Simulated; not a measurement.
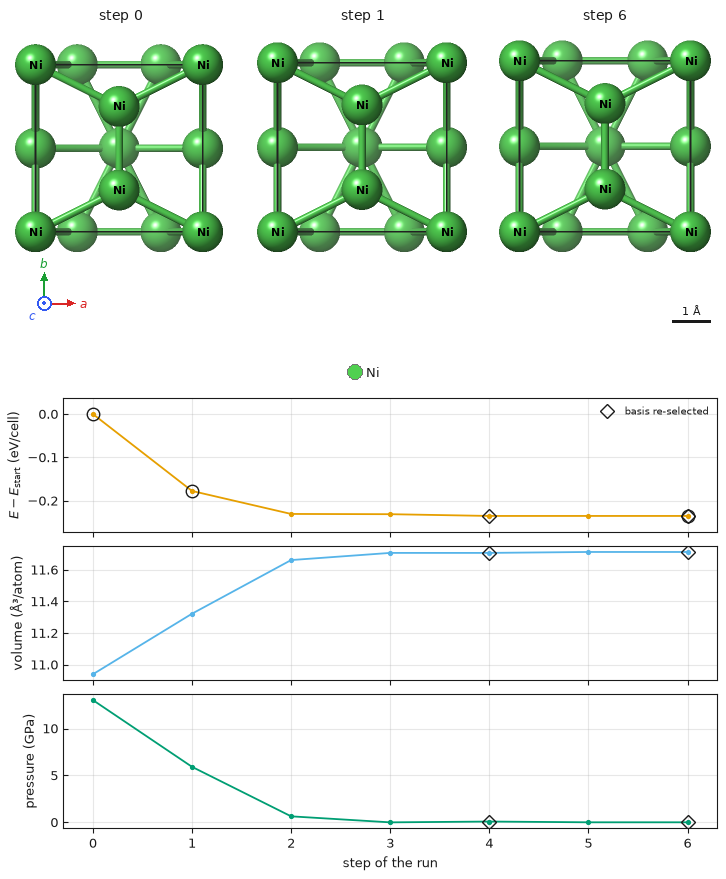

Frames of a relaxation of solid Ni (a generated structure, set up in Pm-3n), marked on the history of the run. The picture is a ball-and-stick view of the cell of the calculation, seen along the c axis.

Phase: A15.

Theory: DFT, BLYP, plane waves (420 eV) with PAW, scalar-relativistic. Set-up: plane-wave cutoff 420 eV; k-point mesh 6 × 6 × 6; occupations fermi dirac; smearing width 0.05 eV; collinear spin; cell and atoms relaxed; force threshold 0.01 eV/Å; at most 60 steps.

Describe the path.

The atoms keep their places relative to the cell (all moves are under 0.005 Å). The volume changes by +7.1 %, with a = b = c 4.440 → 4.542 Å (+2.3 %). Near-neighbour distances that change, for instance: Ni–Ni 2.482 → 2.539 Å, Ni–Ni 2.220 → 2.271 Å. The space group stays Pm-3n (No. 223). Over 4 accepted moves (6 points after the start) the energy falls by 0.235 eV per cell of the calculation. All forces vanish by symmetry, so only the cell relaxes. The pressure goes from 13.03 to 0.00 GPa. At 2 points the geometry stayed and the basis and grid were re-selected for the new cell (energy shift of 4.1 meV per cell of the calculation at most each time). The run took 49 s on 4 threads of Arm Neoverse V2 (shared host), peak memory 0.65 GiB. Energy changes below include the shifts from bases selected anew. From step 0 to 1: volume +3.5 %, energy −0.177 eV per cell of the calculation. From step 1 to 6: volume +3.4 %, energy −57.6 meV per cell of the calculation.
